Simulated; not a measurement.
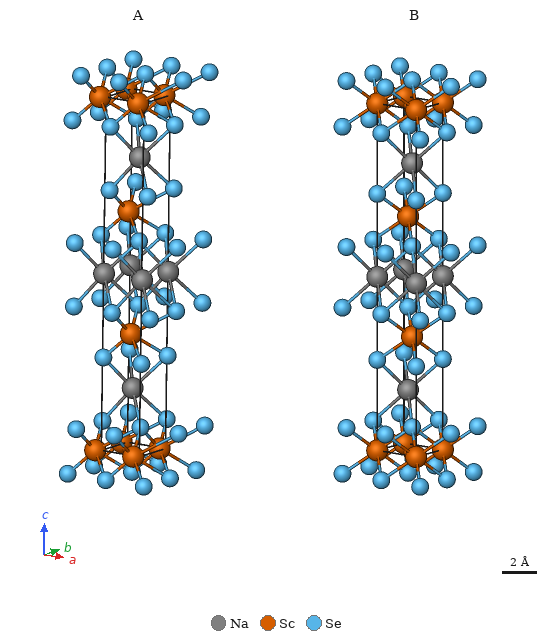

Two geometries of solid NaScSe₂ (built on the NaFeO2 type): one is the relaxed structure, the other was perturbed away from it. The picture is a ball-and-stick view of the conventional cell (3 times the calculation's cell), seen slightly off an axis. Lengths and directions refer to the drawn axes.

The calculation used an electronic-structure code, DFT PBE, scalar-relativistic, plane waves, PAW. Set-up: plane-wave cutoff 420 eV; k-point mesh 10 × 10 × 10; occupations gaussian; smearing width 0.05 eV; no spin polarisation.

Which is the distorted one, and what does the distortion cost?

Answer. Structure A is the perturbed one. The cell is strained by +2.5 % along [0 3 1], +0.8 % in a general direction near [3 −3 1], −2.5 % in a general direction near [1 1 0] (volume +0.7 %) and atoms are displaced by up to 0.43 Å (root mean square over those that move 0.29 Å) relative to the cell: Na 0.15 Å roughly along [1 −1 0], Sc 0.43 Å along [−3 −1 0]. No relaxation follows. It costs 188 meV per atom. Pressure: 0.0 GPa before, 5.1 GPa after. The principal stresses (compression positive) are 8.9 GPa in a general direction near [3 2 1] and 3.2 GPa across it. The largest force is 2.6 eV/Å, on the Sc atom, roughly along [3 1 0]. The forces mostly point back along the displacements (cosine −0.73). The gap on the k-mesh: 1.29 eV before, 2.06 eV after. Among the bonded contacts that change: Sc–Se 2.735 → 2.359 to 3.377 Å, Na–Se 3.005 → 2.866 to 3.239 Å. The space group (tolerance 0.01 Å) goes from R-3m (No. 166) to P1 (No. 1).

Wall times with 4 atoms in the input: PBE single point, 55 s; PBE cell relaxation, 65 s. They ran on 2 threads of Arm Neoverse V2. Launch command: `dft run input.yaml --threads 2 --pin off --max-ram 2662MiB --backend cpu --events-out ev --progress --plain --runs-dir out`. Each time covers all that its run computed. The hosts were shared, and the program was a development build.
